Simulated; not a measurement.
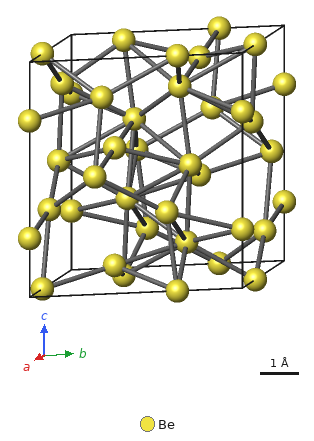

Phonons of crystalline Be (a generated structure), space group R-3c (No. 167), at the zone centre. Style: ball-and-stick. Shown: the conventional cell (3 times the calculation's cell), slightly off an axis. Lengths and directions refer to the drawn axes.

The calculation used DFT PBE, scalar-relativistic, plane waves, PAW. Set-up: plane-wave cutoff 420 eV; k-point mesh 12 × 12 × 12; occupations fermi dirac; smearing width 0.15 eV; no spin polarisation.

The frequencies depend somewhat on the k-mesh and the smearing.

Which optical modes does it have, at what frequencies, and is it stable there?

Answer. The calculation's cell holds 8 atoms, so there are 21 optical modes, in 14 levels. The optical modes span 2A₁u + 2A₂u + 4E_u + A₁g + 3E_g + 2A₂g. No level is unstable.

| level | symmetry | frequency (cm⁻¹) | activity |
| --- | --- | --- | --- |
| 1 | A₁u | 56 | silent |
| 2 | A₂u | 249 | infrared-active |
| 3 | E_u | 359 | infrared-active |
| 4 | A₁g | 387 | Raman-active |
| 5 | E_g | 427 | Raman-active |
| 6 | A₂g | 456 | silent |
| 7 | A₁u | 474 | silent |
| 8 | A₂u | 550 | infrared-active |
| 9 | E_u | 595 | infrared-active |
| 10 | E_g | 598 | Raman-active |
| 11 | E_u | 601 | infrared-active |
| 12 | E_u | 662 | infrared-active |
| 13 | A₂g | 690 | silent |
| 14 | E_g | 726 | Raman-active |

In this calculation the crystal has no gap, so free carriers would screen its infrared response.

The modes drawn as arrows (one member of each degenerate set), 6 of the levels:

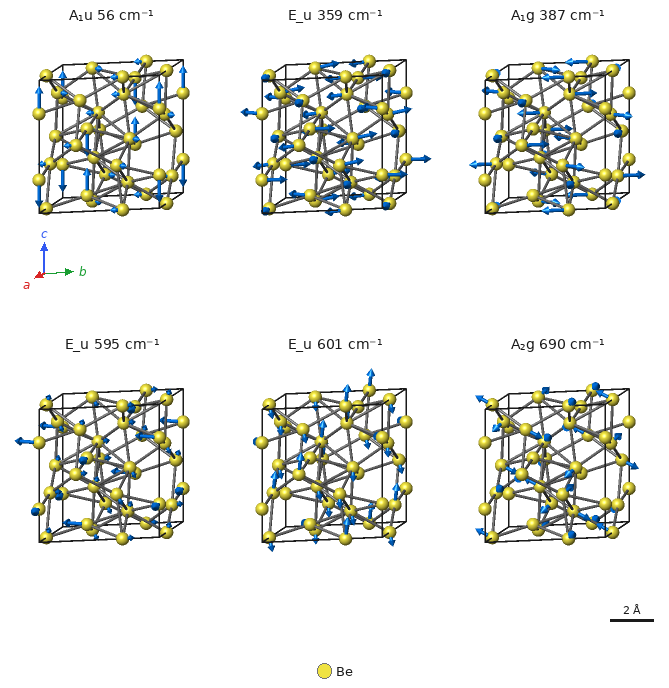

Timing: the PBE phonon run behind this needed 8.8 min of wall time on 4 threads of Arm Neoverse V2, with a peak memory of 2.2 GiB. Launch command: `dft run input.yaml --threads 4 --pin off --max-ram 8192MiB --backend cpu --events-out ev --progress --plain --runs-dir out`. The host was shared, so the time is rough. The program was a development build.
